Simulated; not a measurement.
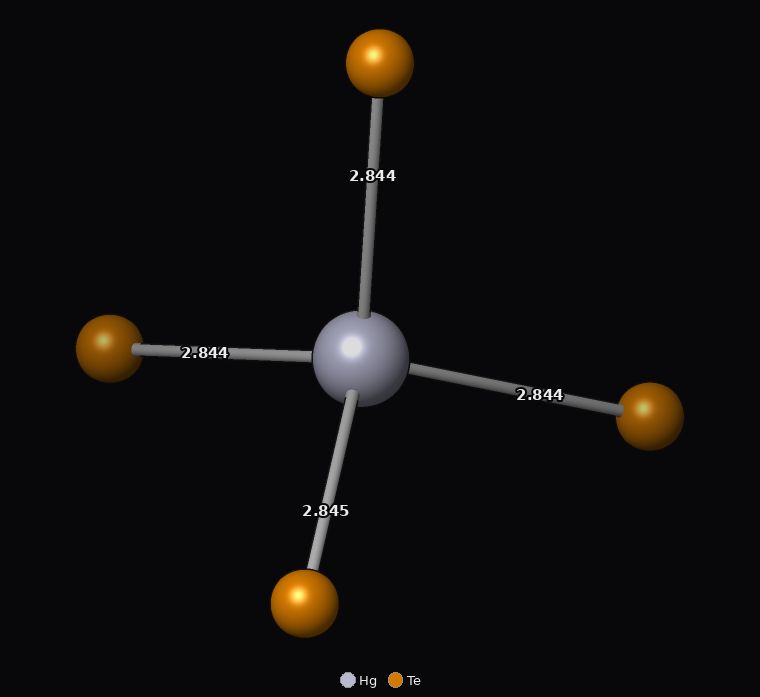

The surroundings of site Hg1 (at 0.333, 0.667, 0.000) in HgTe (P6_3mc, No. 186), with bond lengths in Å.

Origin of the cell: coordinates from a relaxation with DFT, HSE06, plane waves, PAW; the starting structure was generated, so it need not be a known form of this composition.

```
CELL_PARAMETERS angstrom
4.63720 0.00000 0.00000
-2.31860 4.01594 0.00000
0.00000 0.00000 7.60665
ATOMIC_POSITIONS crystal
Hg 0.33333 0.66667 0.00049
Hg 0.66667 0.33333 0.50049
Te 0.33333 0.66667 0.37451
Te 0.66667 0.33333 0.87451
```

Bond valence s = exp((R0 − d)/b), R0 fitted to published crystal structures with b = 0.37 Å; R0 in Å: Hg2+–Te 2.573.

### Calculate the bond-valence sum of Hg1 from the bonds drawn.

3 × 0.481 + 1 × 0.479 = 1.92 v.u., against a formal valence of 2: a close match.

### And over the whole structure?

```json
{"site": "Hg1", "x, y, z": "0.333, 0.667, 0.000", "formal valence": "+2", "bond-valence sum": "1.93", "difference": "-0.07"}
{"site": "Te1", "x, y, z": "0.333, 0.667, 0.375", "formal valence": "−2", "bond-valence sum": "1.93", "difference": "-0.07"}
```

These sums include all anions within 5 Å. The global instability index (root mean square of the differences over all atoms) is 0.07 v.u.: little strain.

The HSE06 relaxation behind this (4 atoms in its input) took 5.1 min of wall time on 2 threads of Arm Neoverse V1. Command: `dft run input.yaml --threads 2 --pin off --max-ram 2211MiB --backend cpu --events-out ev --progress --plain --runs-dir out`. The host was shared, and the program was a development build.
